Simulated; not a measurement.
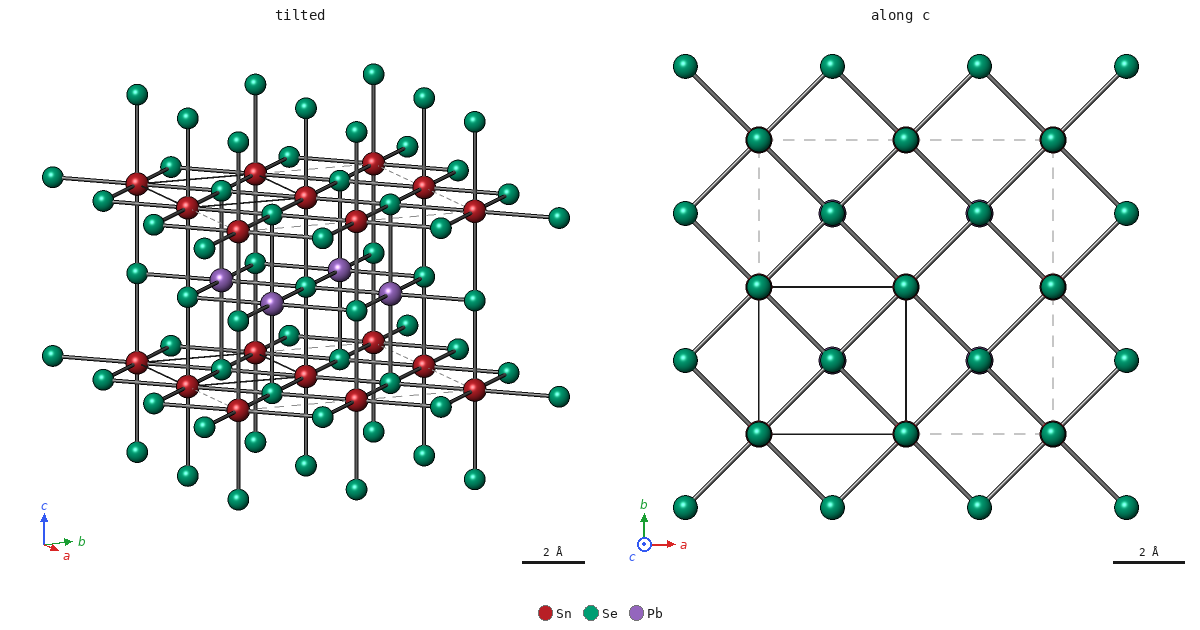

The figure gives a ball-and-stick picture of the atoms, viewed slightly off an axis and along the c axis. The structure is repeated 2×2×1 times; solid lines mark one conventional unit cell. A few atoms beyond the faces are included.

SnPbSe2, space group P4/mmm (No. 123), a = 4.17 Å, b = 4.17 Å, c = 5.92 Å, α = 90.00°, β = 90.00°, γ = 90.00°.

Computational set-up: DFT, PBE, plane waves, PAW, 420 eV cutoff, k-point mesh 6×6×4, Fermi-Dirac smearing of 0.02 eV, no spin polarisation.

Is it conducting or gapped at this level?

Answer. No gap: in this calculation bands cross the Fermi level.

Give the pressure and its sign.

Answer. The computed pressure is 7.2 GPa (compressed: it would expand).

The cell started as a structure type filled with these elements by a generator (whether the compound takes this form wasn't checked). The cell was then strained or its atoms displaced on purpose. The program was used for an electronic-structure calculation on it.

At this level of theory the cell isn't at rest (compressed, at 7 GPa), so its distances can differ from those at equilibrium, the more so the softer the solid.

Cost: the PBE single point behind this (4 atoms in its input) took 3.6 s (wall time) on 4 threads of Arm Neoverse N1, with a peak memory of 0.48 GiB. The command was `dft run input.yaml --threads 4 --pin off --max-ram 3686MiB --backend cpu --events-out ev --progress --plain --runs-dir out`. The host was shared, and the program was a development build.
